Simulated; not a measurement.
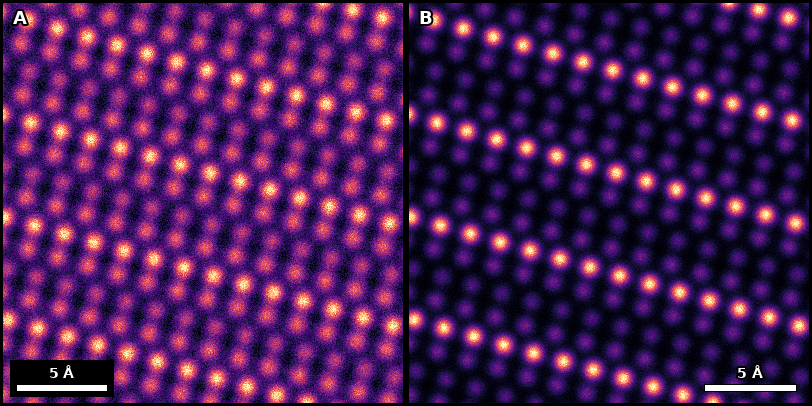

Two simulated images of the same area of AlGaP₂ (P-4m2, No. 115) along [210], with a probe of 0.82 Å. One is incoherent Z contrast (Z^1.6 per atom), the other the projected potential of neutral atoms blurred by the probe (iDPC-like, thin sample). Brightness is counted from the darkest point of the image. Shot noise was added. Model: the geometry given to an electronic-structure calculation, possibly off equilibrium; the starting structure was generated, so it need not be a known form of this composition.

**Which panel is which, and how can one tell?**

B is the Z-contrast image and A the potential image. The columns of 1 Al per repeat reach about 24 % of the brightest peak (1 Ga) in B but about 51 % in A, mainly since the potential grows much more slowly with atomic number.

Cost: the run behind this (4 atoms in its input) needed 19 s of wall time on one NVIDIA H100 GPU, with 2 threads of AMD EPYC 7R13 (Zen 3). The host was shared, so the time is rough. The program was a development build.
